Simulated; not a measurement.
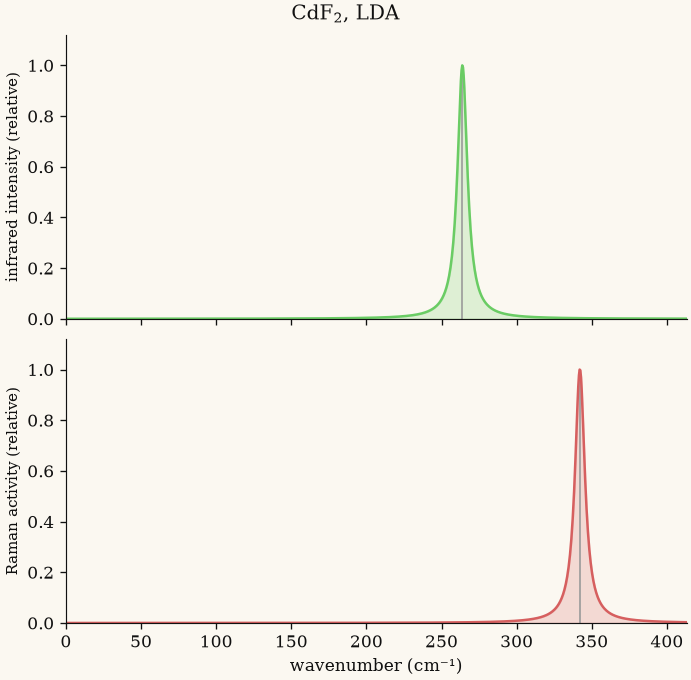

The plot gives the computed infrared and Raman spectrum of the zone-centre phonons for CdF₂, space group Fm-3m (No. 225) (cell built by us, not taken from a database). Lines are broadened by Lorentzians of 8 cm⁻¹ full width; each panel is scaled to its strongest line. These are zero-field (TO) frequencies; inactive modes don't show.

The given structure:
```cif
data_structure
_symmetry_space_group_name_H-M 'P 1'
_symmetry_Int_Tables_number 1
_cell_length_a 3.6976
_cell_length_b 3.6976
_cell_length_c 3.6976
_cell_angle_alpha 60.000
_cell_angle_beta 60.000
_cell_angle_gamma 60.000
_cell_volume 35.75
loop_
_atom_site_label
_atom_site_type_symbol
_atom_site_fract_x
_atom_site_fract_y
_atom_site_fract_z
_atom_site_occupancy
Cd1 Cd 0.00000 0.00000 0.00000 1
F1 F 0.25000 0.25000 0.25000 1
F2 F 0.75000 0.75000 0.75000 1
```

Calculation: static Raman activity and infrared intensity of zone-centre phonons of an insulator with atoms at rest in the given cell, summed over the level, zero field, imaginary frequencies are negative; plane waves with PAW datasets. Level: LDA, no spin polarisation.

```json
{"setting": "wave cutoff", "value": "420 eV"}
{"setting": "k mesh", "value": "8×8×8"}
{"setting": "occupations", "value": "fixed"}
{"setting": "pressure", "value": "5.4 GPa"}
```

### Which are the strongest infrared lines?

The strongest infrared line is at 263.9 cm⁻¹, the only infrared-active level.

### Which are the strongest Raman lines?

The strongest Raman line is at 342.1 cm⁻¹, the only Raman-active level.

### Do the two spectra share lines, and what does that say about the symmetry?

No mode is active in both spectra, the mutual exclusion of a crystal with an inversion centre.

The LDA phonon run behind this took 9.9 min (wall time) on one thread of Intel Xeon at 2.5 GHz (Skylake/Cascade Lake), with a peak memory of 1.1 GiB. The command was `dft run input.yaml --threads 1 --pin off --max-ram 2560MiB --backend cpu --events-out ev --progress --plain --runs-dir out`. The host was shared with other jobs. The program was a development build.
